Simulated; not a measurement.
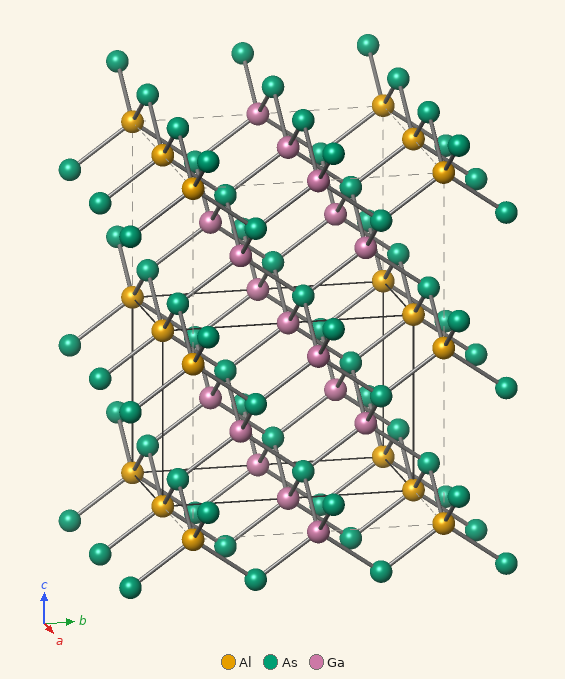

The crystal in a ball-and-stick representation, seen slightly off an axis. The structure is repeated 2×1×2 times; solid lines mark one conventional unit cell. A few atoms beyond the faces are included.

AlGa₃As₄, space group Pmm2 (No. 25), a = 4.01 Å, b = 8.02 Å, c = 5.66 Å, α = 90.00°, β = 90.00°, γ = 90.00°.

Calculation details: difference of finished runs, DFT, PBE0, plane waves, PAW; plane waves up to 420 eV.

Is the electronic structure metallic or gapped?

Answer. A semiconductor at this level, with a gap of 2.29 eV.

Provenance: a structure type filled with these elements by a generator (whether the compound takes this form wasn't checked). Earlier steps of the study, as a rule a relaxation of our own, may have changed the cell and positions, so they can lie some per cent off the listed ones. A calculation with the program used it as input.
